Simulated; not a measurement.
**Ag₂WS₄: density, localisation and related maps**

Input

```
crystal:
  lattice:
    - [-2.914739036, 2.914739036, 5.4271119048]
    - [2.914739036, -2.914739036, 5.4271119048]
    - [2.914739036, 2.914739036, -5.4271119048]
  atoms:
    - { symbol: Ag, position: [0.25, 0.75, 0.5] }
    - { symbol: Ag, position: [0.75, 0.25, 0.5] }
    - { symbol: W, position: [0.0, 0.0, 0.0] }
    - { symbol: S, position: [0.3374486435, 0.8889255563, 0.0] }
    - { symbol: S, position: [0.8889255563, 0.3374486435, 0.0] }
    - { symbol: S, position: [0.1110744437, 0.1110744437, 0.4485230872] }
    - { symbol: S, position: [0.6625513565, 0.6625513565, 0.5514769128] }
basis:
  ecutwfc: 420
kpoints:
  mp_grid: { grid: [10, 10, 10] }
hamiltonian:
  xc: pbe
scf:
  occupations: { method: gaussian, width: 0.02 }
output:
  forces: true
  stress: true
  eigenvalues: true
  write_density: true
  write_potential: true
  elf: true
  volumetric_format: npy
relax:
  adjacent_minimum: "off"
  f_tol: 0.01
  max_steps: 80
  cell: { stress_tol: 0.05 }
```

Command:

```sh
dft run input.yaml --threads 1 --pin off --max-ram 2560MiB --backend cpu --events-out ev --progress --plain --runs-dir out
```

Below, planes, directions and counts refer to the conventional cell (a = 5.93 Å, b = 5.93 Å, c = 10.59 Å, α = 90.00°, β = 90.00°, γ = 90.00°).

The fields are those of the run's last geometry, not of the input's.

Space group I-42m; a generated structure, not necessarily the stable one.

Level of theory: DFT PBE, scalar-relativistic, plane waves, PAW.

In a PAW calculation such maps are meaningful between the atoms, not at the nuclei.

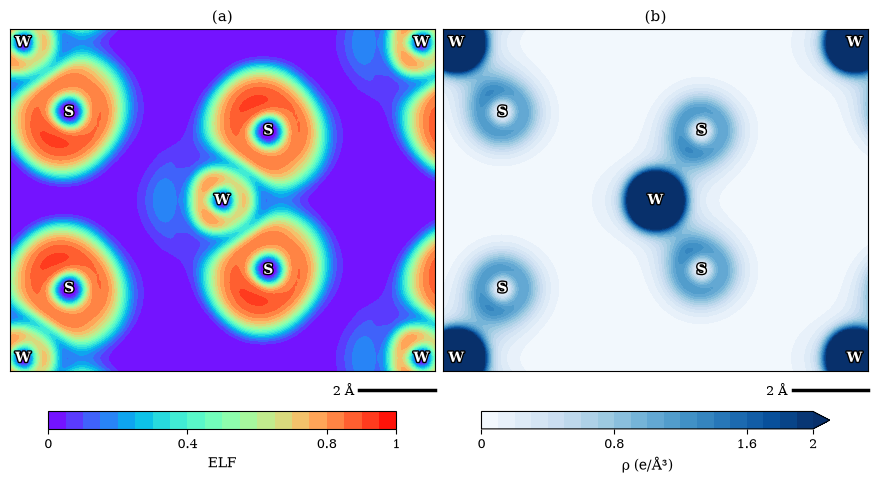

Figure 1. (a) ELF; (b) valence pseudo-density on the (110) plane of the conventional cell.

Question: Interpret the plot.

Answer: The plane passes through W and S nuclei.
W–S (2.22 Å): ρ at the midpoint is about 0.91 e/Å³; the ELF peaks at about 0.85 in the valence shell of S, 0.8 Å from its nucleus, and is about 0.50 at the midpoint.
Between the atoms the lowest density in this plane is 0.005 e/Å³.
The features right at W lie inside the PAW spheres, where the map follows smoothed inner orbitals and isn't to be read closely.

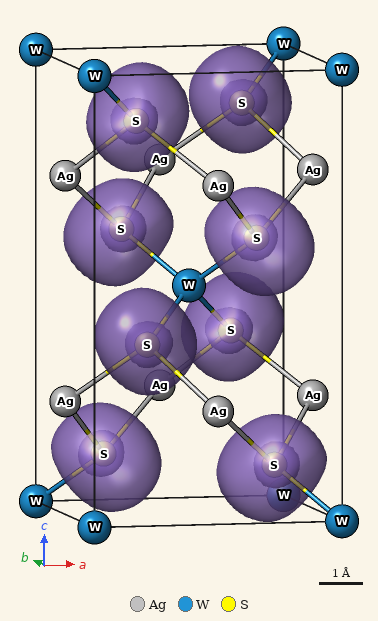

Figure 2. Isosurface of the ELF at 0.7 (purple), seen slightly off an axis. Only the valence region is drawn (cores and ρ < 0.01 e/Å³ removed). Sticks mark near contacts.

Question: What do the ELF domains correspond to?

Answer: The surface consists of eight regions wrapped around S (the valence shell of each), counted in one cell of 14 atoms. Any copies at cell faces, edges or corners count once. Along the contacts the grid gives the following. Ag–S (2.55 Å): the ELF peaks at about 0.85 in the valence shell of S, 0.8 Å from its nucleus, and drops to about 0.15 between the two atoms.

Question: Does the calculation make it a metal, or give it a gap?

Answer: It is gapped, with a Kohn–Sham gap of 0.36 eV at the computed k-points, an upper bound to the gap of this method.

Timing: the PBE cell relaxation behind this (7 atoms in its input) took 6.3 min of wall time on one thread of Intel Xeon Platinum 8259CL (Skylake/Cascade Lake), with a peak memory of 0.93 GiB. The host was shared with other jobs. The program was a development build.
